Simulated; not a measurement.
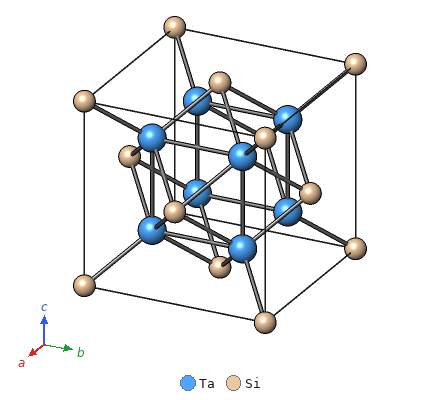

Ta₂Si (Fm-3m, No. 225): the geometry relaxed with DFT PBEsol, scalar-relativistic, plane waves, PAW; the starting structure was generated, so it need not be a known form of this composition.

```cif
data_structure
_symmetry_space_group_name_H-M 'Fm-3m'
_symmetry_Int_Tables_number 225
_cell_length_a 5.9891
_cell_length_b 5.9891
_cell_length_c 5.9891
_cell_angle_alpha 90.000
_cell_angle_beta 90.000
_cell_angle_gamma 90.000
_cell_volume 214.82
loop_
_atom_site_label
_atom_site_type_symbol
_atom_site_symmetry_multiplicity
_atom_site_Wyckoff_symbol
_atom_site_fract_x
_atom_site_fract_y
_atom_site_fract_z
_atom_site_occupancy
Ta1 Ta 8 c 0.25000 0.75000 0.75000 1
Si1 Si 4 a 0.00000 0.00000 0.00000 1
```

**What will a HAADF-like image along [211] show? Simulation: incoherent imaging, intensity Z^1.6 per atom, probe width 0.59 Å, thin sample. The probe carries 25 % of its weight in a tail 2.5 times as wide. Shot noise was added.**

The columns repeat on a rectangular net of 2.12 × 3.46 Å (plane group p2mm). The brightest columns hold 1 Ta per repeat. The Si columns make no clear peak of their own: they are too faint or too near a brighter column. The shortest distance between visible columns is 1.73 Å in projection (between Ta columns). Along the beam the structure repeats every 7.34 Å (by the cell; the image doesn't show it).

```tsv
column	atoms along the beam per repeat	peak brightness
Ta	1 Ta	100 %
Si	1 Si	10 %
```

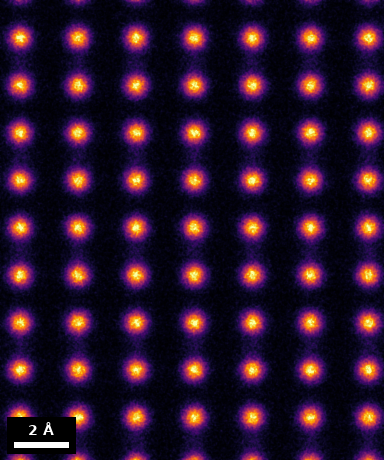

The simulated image.

Time and hardware: the PBEsol elastic-constant run behind this (3 atoms in its input) took 34 s (wall time) on 4 threads (processor not recorded). The program was a development build.
